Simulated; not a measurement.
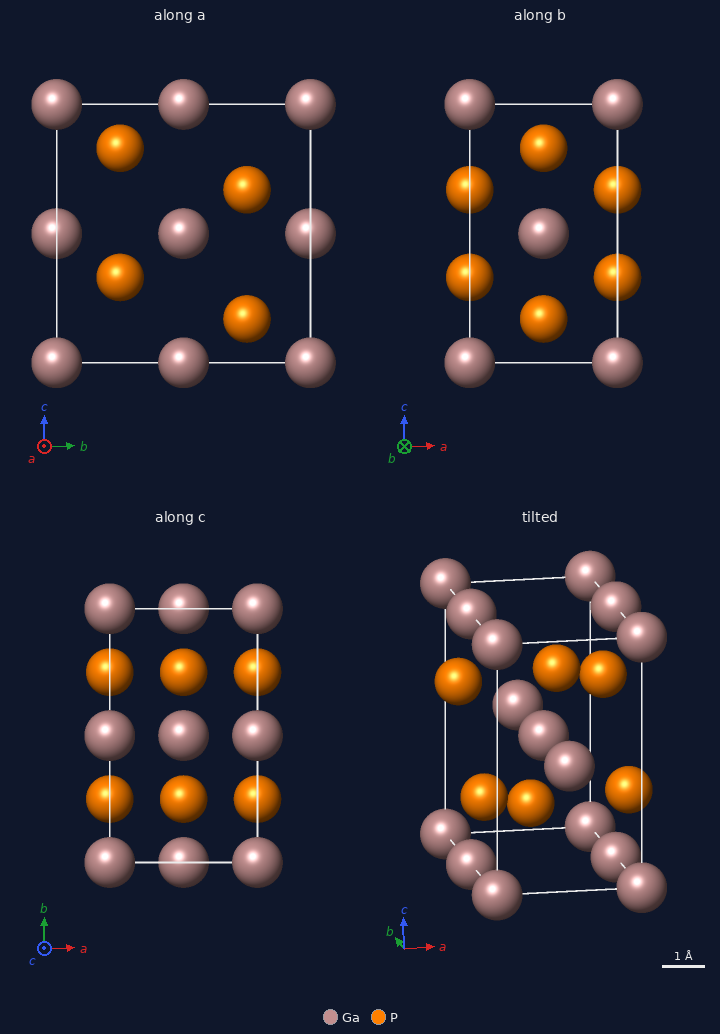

The image is a spheres-only drawing of a crystal, viewed along the a axis, along the b axis, along the c axis and slightly off an axis. Thin lines show the unit cell, with boundary atoms drawn in all their periodic places.

Lattice parameters: a = 3.538 Å, b = 6.077 Å, c = 6.188 Å, α = 89.99°, β = 90.00°, γ = 90.00°. Put a along x and b in the xy plane.

**Write down what is shown as a POSCAR file, with free fractional coordinates to two decimals.**

```
Ga P
1.0
     3.538    0.000    0.000
     0.000    6.077    0.000
     0.000    0.001    6.188
Ga P
4 4
Direct
  0.00 0.00 0.00
  0.00 0.50 0.00
  0.50 0.00 0.50
  0.50 0.50 0.50
  0.50 0.25 0.83
  0.00 0.75 0.67
  0.00 0.25 0.33
  0.50 0.75 0.17
```

Origin of the cell: a structure type filled with these elements by a generator (whether the compound takes this form wasn't checked). The picture shows the end point of a geometry optimisation with the program, DFT, PBEsol, plane waves, PAW.

The PBEsol relaxation behind this (8 atoms in its input) needed 2.5 min (wall time) on 2 threads of Arm Neoverse V2, with a peak memory of 0.67 GiB. The host was shared, so the time is rough. The program was a development build.
